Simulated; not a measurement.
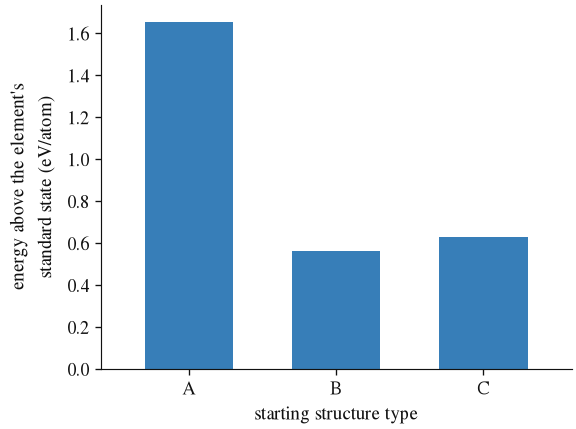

The plot gives the computed energy above the element's standard state of each starting structure type for Ir. The labels are replaced by letters. In alphabetical order the cases are: beta-tungsten (A15); graphite type; simple hexagonal.

Method: a formula put on the sites of a structure type, uncorrected energy per atom over the elements' standard states (H N O F Cl as gases), plane-wave PAW DFT, cell and atoms relaxed at 0 K and 0 GPa, spin start parallel or as listed, metals to 4 meV/atom. Level: PBEsol, no spin polarisation.

- wave cutoff: 420 eV

The names give the starting types; a cell can relax into another structure.

Which letter stands for which starting structure type?

Answer. A: graphite type (1.654 eV/atom); B: beta-tungsten (A15) (0.563 eV/atom); C: simple hexagonal (0.627 eV/atom).

Cost: 3 timed runs behind this (PBEsol cell relaxation) took 24 to 50 s of wall time each, on one thread (processor not recorded). The program was a development build.
